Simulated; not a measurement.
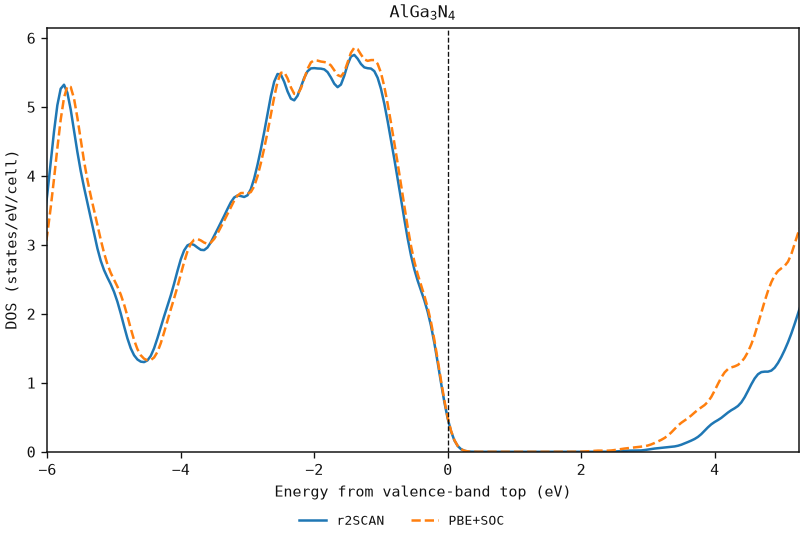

Total densities of states of AlGa₃N₄, space group Cm, 8 atoms in the cell, by two methods on the same cell. The curves are built from the levels of the k mesh with Gaussians 0.3 eV wide, which also blur the band edges. Each is counted from its own valence-band top.

Question: What changes from one method to the other?

Answer: r2SCAN gives a gap of 2.72 eV and PBE+SOC gives a gap of 2.26 eV.

Settings. r2SCAN: DFT, r2SCAN, plane waves, PAW, no spin polarisation, 8×8×6 k mesh, 500 eV cutoff. PBE+SOC: DFT, PBE with spin-orbit coupling, plane waves, PAW, 8×8×6 k mesh, 420 eV cutoff.

Of two timed runs behind this (inputs of 8 atoms), the shorter took 30 s of wall time and the longer 87 s, on 4 threads of Arm Neoverse V1. The hosts were shared with other jobs. The program was a development build.
